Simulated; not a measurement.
System: GdGe, space group Cmcm (No. 63) (cell built by us, not taken from a database).

The given structure:
```yaml
crystal:
  lattice:
    - [2.16424, -5.44889, 0.00000]
    - [2.16424, 5.44889, 0.00000]
    - [0.00000, 0.00000, 4.02186]
  atoms:
    - { symbol: Gd, position: [0.86054, 0.13946, 0.25000] }
    - { symbol: Gd, position: [0.13946, 0.86054, 0.75000] }
    - { symbol: Ge, position: [0.58228, 0.41772, 0.25000] }
    - { symbol: Ge, position: [0.41772, 0.58228, 0.75000] }
```

Input of one of the runs behind the figure:
```
crystal:
  lattice:
    - [2.164237108, -5.4488906235, 0.0]
    - [2.164237108, 5.4488906235, 0.0]
    - [0.0, 0.0, 4.0218629098]
  atoms:
    - { symbol: Gd, position: [0.8605366722, 0.1394633278, 0.25] }
    - { symbol: Gd, position: [0.1394633278, 0.8605366722, 0.75] }
    - { symbol: Ge, position: [0.5822846177, 0.4177153823, 0.25] }
    - { symbol: Ge, position: [0.4177153823, 0.5822846177, 0.75] }
basis:
  ecutwfc: 420
  ecutrho_ratio: 4
kpoints:
  mp_grid: { grid: [8, 8, 8] }
hamiltonian:
  xc: pbe
  hubbard: { sites: [{ species: Gd, l: f, u_eff: 6.0 }] }
scf:
  occupations: { method: gaussian, width: 0.05 }
output:
  forces: true
  stress: true
  eigenvalues: true
  populations: true
  hubbard: { sites: [{ species: Gd, l: f }] }
```

Launched with:
```bash
dft run input.yaml --threads 2 --pin off --max-ram 2662MiB --backend cpu --events-out ev --progress --plain --runs-dir out
```

Calculation: plane-wave density functional theory, PAW datasets, Gaussian smearing 0.05 eV: magnetic starts at the geometry given; energies counted from the first row's state on a like mesh; signs (u up, d down) over the magnetic atoms in order. Level: PBE+U, collinear spin. Hubbard U_eff: Gd 6 eV.

```csv
setting,value
PAW set,soft_2
wave cutoff,420 eV
k mesh of first row,8×8×8
```

Key: 1 = ferromagnetic (signs uu); 2 = no spin polarisation; 3 = antiferromagnetic in the cell (signs ud).

Describe the result: the energy relative to the first start of each magnetic start.

Among these starts the lowest is no. 1; the next, no. 3, is 6 meV/atom higher.

| magnetic start | energy relative to the first start (meV/atom) | largest moment (μB) | pressure (GPa) |
| --- | --- | --- | --- |
| no. 1 | 0 | 7.157 | 0.00 |
| no. 2 | 4363 | 0.000 | 6.87 |
| no. 3 | 6 | 7.106 | 0.03 |

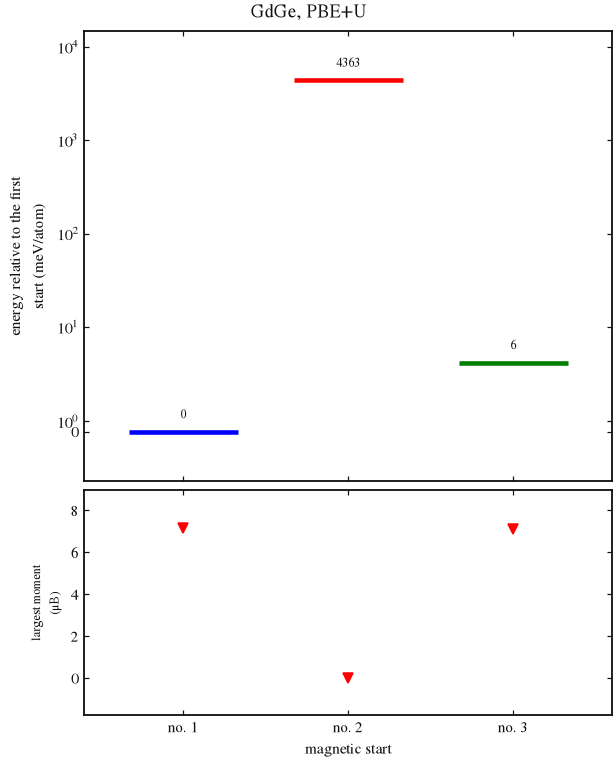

The energy axis is linear near zero and logarithmic beyond.

Wall times with 4 atoms in the input, where recorded: PBE+U single point (2 runs), 81 to 84 s each; PBE+U fixed-volume relaxation, 1.9 min. They ran on 2 threads of Arm Neoverse V2. This isn't a like-for-like benchmark. The hosts were shared, so the times are rough. The program was a development build.
